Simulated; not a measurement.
**Band-structure calculation, with input and output: MoS2 (part 2 of 2)**

Continued. System: MoS2 (P6₃/mmc, 6 atoms in the cell). Method: DFT, HSE06, plane waves, PAW, no spin polarisation; cutoff 420 eV, 6×6×2 k-mesh, fixed occupations. The structure was built on a prototype by a generator. The geometry comes from this level: r2scan-rvv10 (a point of a series of strains). It belongs to a series of runs on one base structure; here: hydrostatic strain -4.0%.

Geometry of the input (Å; fractional positions):
```
3.0461  0.0000  0.0000
-1.5230  2.6380  0.0000
0.0000  0.0000  11.9385
Mo 0.3333  0.6667  0.2500
Mo 0.6667  0.3333  0.7500
S  0.6667  0.3333  0.3831
S  0.6667  0.3333  0.1169
S  0.3333  0.6667  0.8831
S  0.3333  0.6667  0.6169
```

### File bands.tsv
```
# k_distance	band_0	band_1	band_2	band_3	band_4	band_5	band_6	band_7	band_8	band_9	band_10	band_11	band_12	band_13	band_14	band_15	band_16	band_17	band_18	band_19	band_20	band_21	band_22	band_23	band_24	band_25	band_26	band_27	band_28	band_29	band_30
# fermi_ev = 12.320000
# lock_threshold_ev = 1e-6
# [0, 0, 0] at k_distance = 0.000000
# [0.5, 0, 0] at k_distance = 1.190900
# [0.3333333333, 0.3333333333, 0] at k_distance = 1.878466
# [0, 0, 0.5] at k_distance = 3.278551
# [0.5, 0, 0.5] at k_distance = 4.469450
# [0.3333333333, 0.3333333333, 0.5] at k_distance = 5.157017
# [0.179688, 0.182292, 0] at k_distance = 5.838368
# levels_relative_to = fermi_ev
# free_energy_ev = -13531.227509
# largest_residual_norms_ev = 3.045e-5 3.881e-5 1.217e-4 1.226e-4 1.099e-4 1.033e-4 1.036e-4 1.057e-4 3.065e-4 4.249e-4 7.404e-4 5.932e-4 3.235e-4 4.955e-4 6.036e-4 1.166e-3 1.171e-3 8.771e-4 7.259e-4 9.898e-4 1.369e-3 1.285e-3 1.288e-3 1.825e-3 1.011e-3 1.596e-3 1.520e-3 1.523e-3 1.594e-3 2.359e-3 1.926e-3
0.000000	-65.337658	-65.337651	-38.182786	-38.182447	-37.733218	-37.733218	-37.733196	-37.733196	-17.126999	-16.618642	-15.833702	-15.024617	-8.288094	-6.727414	-4.609231	-3.482115	-3.482115	-3.458890	-3.458890	-2.057824	-2.057824	-1.971944	-1.971944	-1.792720	-1.305950	0.000000	3.216830	3.216830	3.243377	3.243377	3.271984
1.190900	-65.260300	-65.260283	-38.408143	-38.407950	-38.040612	-38.040220	-37.887845	-37.887714	-14.409765	-14.390110	-14.238995	-14.170350	-7.999204	-7.479848	-6.927179	-6.514561	-6.135589	-5.130155	-4.278442	-4.135020	-3.467410	-3.082182	-1.666145	-1.652712	-1.536578	-1.297857	2.820308	2.889384	2.983883	3.536533	3.827897
1.878466	-65.250623	-65.250623	-38.228139	-38.228139	-38.177581	-38.177487	-38.023106	-38.023106	-14.069859	-14.069859	-13.881015	-13.881015	-7.382443	-7.103331	-6.472689	-6.472689	-5.822524	-5.380377	-4.735141	-4.735141	-4.723134	-4.723134	-3.166264	-3.166264	-0.783857	-0.476083	2.137956	2.137956	2.164937	3.772364	3.893712
3.278551	-65.337654	-65.337654	-38.182615	-38.182615	-37.733209	-37.733209	-37.733209	-37.733209	-16.934631	-16.934631	-15.374545	-15.374545	-7.658654	-7.658654	-3.470772	-3.470772	-3.470772	-3.470772	-3.334510	-3.334510	-2.014975	-2.014975	-2.014975	-2.014975	-0.360769	-0.360769	3.206129	3.206129	3.206129	3.206129	3.442278
4.469450	-65.260291	-65.260291	-38.408035	-38.408035	-38.040395	-38.040395	-37.887773	-37.887773	-14.402819	-14.402819	-14.201852	-14.201852	-7.766910	-7.766910	-6.819063	-6.819063	-5.499534	-5.499534	-4.210247	-4.210247	-3.304154	-3.304154	-1.581857	-1.581857	-1.482416	-1.482416	2.848564	2.848564	3.278418	3.278418	4.282801
5.157017	-65.250623	-65.250623	-38.228139	-38.228139	-38.177535	-38.177535	-38.023110	-38.023110	-14.070198	-14.070198	-13.880654	-13.880654	-7.260026	-7.260026	-6.428315	-6.428315	-5.585422	-5.585422	-5.249579	-5.249579	-3.906562	-3.906562	-3.535005	-3.535005	-0.654519	-0.654519	2.148241	2.148241	2.879261	2.879262	3.979800
5.838368	-65.283525	-65.283508	-38.169889	-38.169861	-38.083721	-38.083292	-37.887251	-37.887174	-15.463318	-15.027122	-14.958924	-14.453032	-7.049322	-6.309077	-5.787398	-5.242068	-5.171463	-5.023110	-4.774997	-4.138257	-3.047991	-2.989532	-2.091804	-2.062228	-1.654985	-1.543511	1.226886	2.528627	2.796583	2.812470	3.231609
```

### File v_z.tsv
```
# z_ang	v_es[eV]	v_tot[eV]
# format = dft-planar-average/11
# xc	hse06
# density_cutoff_ev	1680
# datasets	Mo=:simpson_from_first_knot:soft:fock:shift=0	S=:simpson_from_first_knot:soft:fock:shift=0
# lattice	3.046099132	0.000000000	0.000000000
# lattice	-1.523049566	2.637999231	0.000000000
# lattice	0.000000000	0.000000000	11.938460121
# sites	6
# site	42	-0.000000000	1.758666154	2.984615030
# site	42	1.523049566	0.879333077	8.953845091
# site	16	1.523049566	0.879333077	4.573906084
# site	16	1.523049566	0.879333077	1.395323977
# site	16	-0.000000000	1.758666154	10.543136144
# site	16	-0.000000000	1.758666154	7.364554037
0.000000	1.661588e1	1.102193e1
0.149231	1.646124e1	1.070921e1
0.298462	1.595467e1	9.775900e0
0.447692	1.499172e1	8.243018e0
0.596923	1.326105e1	5.830566e0
0.746154	1.060852e1	2.443865e0
0.895385	7.683227e0	-1.162721e0
1.044615	5.414003e0	-4.094953e0
1.193846	4.092275e0	-6.027739e0
1.343077	3.452096e0	-7.089952e0
1.492308	3.242838e0	-7.459436e0
1.641538	3.395738e0	-7.225864e0
1.790769	4.017363e0	-6.398753e0
1.940000	5.039238e0	-5.231958e0
2.089231	5.554696e0	-4.712970e0
2.238461	4.400138e0	-6.021227e0
2.387692	1.524507e0	-9.216346e0
2.536923	-2.041165e0	-1.319565e1
2.686154	-5.278734e0	-1.681962e1
2.835384	-7.503192e0	-1.930802e1
2.984615	-8.290552e0	-2.019034e1
3.133846	-7.503192e0	-1.930802e1
3.283077	-5.278734e0	-1.681962e1
3.432307	-2.041165e0	-1.319565e1
3.581538	1.524507e0	-9.216346e0
3.730769	4.400138e0	-6.021227e0
3.880000	5.554696e0	-4.712970e0
4.029230	5.039238e0	-5.231958e0
4.178461	4.017363e0	-6.398753e0
4.327692	3.395738e0	-7.225864e0
4.476923	3.242838e0	-7.459436e0
4.626153	3.452096e0	-7.089952e0
4.775384	4.092275e0	-6.027739e0
4.924615	5.414003e0	-4.094953e0
5.073846	7.683227e0	-1.162721e0
5.223076	1.060852e1	2.443865e0
5.372307	1.326105e1	5.830566e0
5.521538	1.499172e1	8.243018e0
5.670769	1.595467e1	9.775900e0
5.819999	1.646124e1	1.070921e1
5.969230	1.661588e1	1.102193e1
6.118461	1.646124e1	1.070921e1
6.267692	1.595467e1	9.775900e0
6.416922	1.499172e1	8.243018e0
6.566153	1.326105e1	5.830566e0
6.715384	1.060852e1	2.443865e0
6.864615	7.683227e0	-1.162721e0
7.013845	5.414003e0	-4.094953e0
7.163076	4.092275e0	-6.027739e0
7.312307	3.452096e0	-7.089952e0
7.461538	3.242838e0	-7.459436e0
7.610768	3.395738e0	-7.225864e0
7.759999	4.017363e0	-6.398753e0
7.909230	5.039238e0	-5.231958e0
8.058461	5.554696e0	-4.712970e0
8.207691	4.400138e0	-6.021227e0
8.356922	1.524507e0	-9.216346e0
8.506153	-2.041165e0	-1.319565e1
8.655384	-5.278734e0	-1.681962e1
8.804614	-7.503192e0	-1.930802e1
8.953845	-8.290552e0	-2.019034e1
9.103076	-7.503192e0	-1.930802e1
9.252307	-5.278734e0	-1.681962e1
9.401537	-2.041165e0	-1.319565e1
9.550768	1.524507e0	-9.216346e0
9.699999	4.400138e0	-6.021227e0
9.849230	5.554696e0	-4.712970e0
9.998460	5.039238e0	-5.231958e0
10.147691	4.017363e0	-6.398753e0
10.296922	3.395738e0	-7.225864e0
10.446153	3.242838e0	-7.459436e0
10.595383	3.452096e0	-7.089952e0
10.744614	4.092275e0	-6.027739e0
10.893845	5.414003e0	-4.094953e0
11.043076	7.683227e0	-1.162721e0
11.192306	1.060852e1	2.443865e0
11.341537	1.326105e1	5.830566e0
11.490768	1.499172e1	8.243018e0
11.639999	1.595467e1	9.775900e0
11.789229	1.646124e1	1.070921e1
```

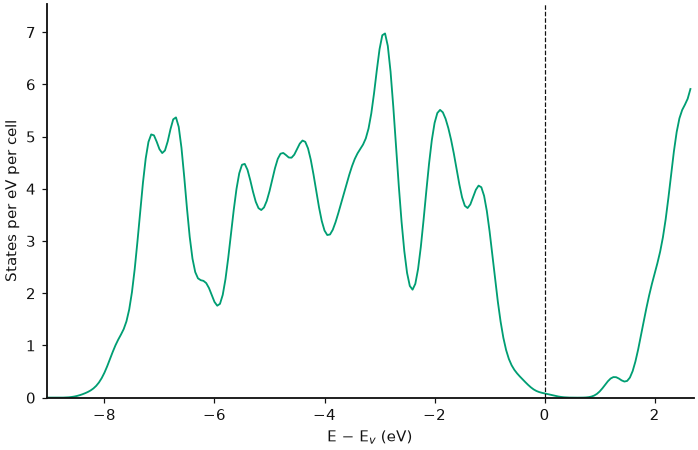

**Figure 1.** Density of states (the curve is built from the levels of the k mesh with Gaussians 0.4 eV wide, which also blur the band edges), with energies from the valence-band top. There is a gap of 1.26 eV on the k-point mesh. Small ripples come from the finite k-point mesh.

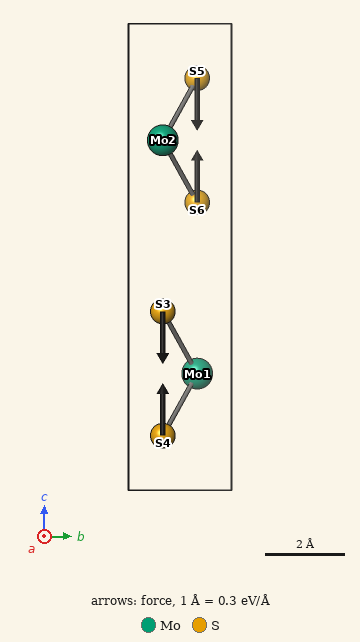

**Figure 2.** Forces on the atoms as black arrows (ball-and-stick view of the cell of the calculation, along the a axis; atoms are numbered from 1 in the order of the input). The largest act on all 4 S atoms (0.40 eV/Å). The geometry is not a stationary point of this energy.

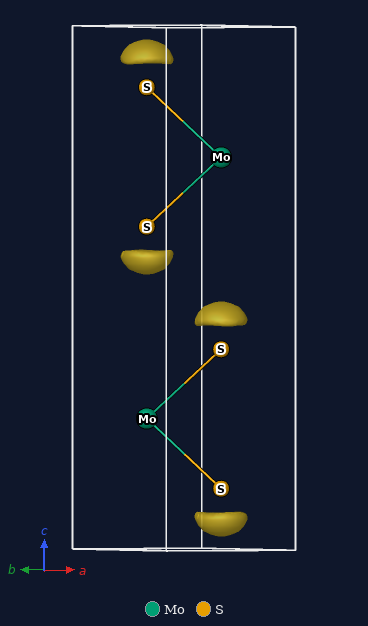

**Figure 3.** Isosurface of the ELF at 0.9 (yellow), seen at an oblique angle. Only the valence region is drawn (cores and ρ < 0.01 e/Å³ removed). Sticks mark near contacts. The outline is the cell set on symmetry axes. Values along some short contacts: Mo–S (2.37 Å): the ELF is about 0.45 at the midpoint. The plotted fields are those of the smooth pseudo-waves, so they aren't physical inside the PAW spheres.

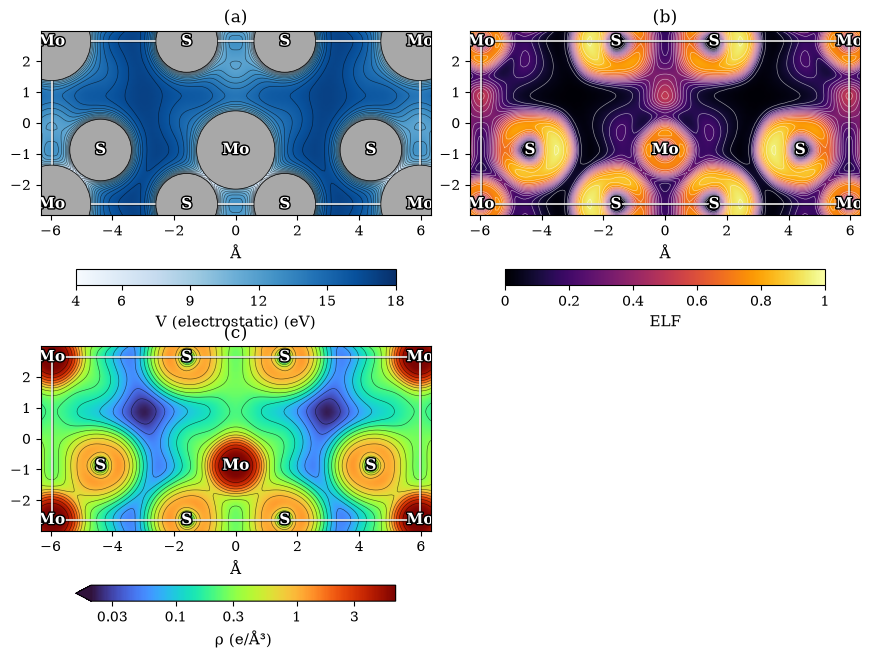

**Figure 4.** (a) electrostatic potential (local pseudopotential plus Hartree) felt by an electron; (b) electron localisation function; (c) valence charge density (pseudo) on the (110) plane of the conventional cell. Grey discs, where drawn, cover atomic cores. Atoms in the plane: Mo and S. Mo–S (2.37 Å): ρ is about 0.66 e/Å³ halfway; the ELF is about 0.45 at the midpoint. Away from the nuclei the density in this plane falls to 0.02 e/Å³ at its lowest. The strong features right at Mo lie inside the PAW spheres (semicore, d or f shells) and say nothing about bonding. Outside the cores the potential energy rises away from the atoms and is highest about 2.2 Å from the nearest atoms; outside the discs it spans about 12 eV, and its zero is arbitrary.

### Summary

```json
{"quantity": "outcome", "value": "converged"}
{"quantity": "space group (tolerance 0.01 Å)", "value": "P6₃/mmc (194)"}
{"quantity": "electrons treated", "value": "52"}
{"quantity": "free energy", "value": "−13531.2275 eV"}
{"quantity": "Fermi energy", "value": "12.320 eV"}
{"quantity": "gap on the k-point mesh", "value": "1.26 eV"}
{"quantity": "pressure", "value": "8.83 GPa"}
{"quantity": "largest force (length of the vector)", "value": "0.404 eV/Å"}
{"quantity": "hardware", "value": "1 × NVIDIA H100 80GB HBM3, 2 threads of AMD EPYC (Zen 3), 144 GiB of memory available, shared host"}
{"quantity": "wall time", "value": "26 s (CPU time 40 s)"}
{"quantity": "peak memory", "value": "2.5 GiB"}
```

### Remarks

Warnings of the run: the exchange loop's threshold is looser than advised for the stress; the SCF threshold is looser than advised for the printed stress.
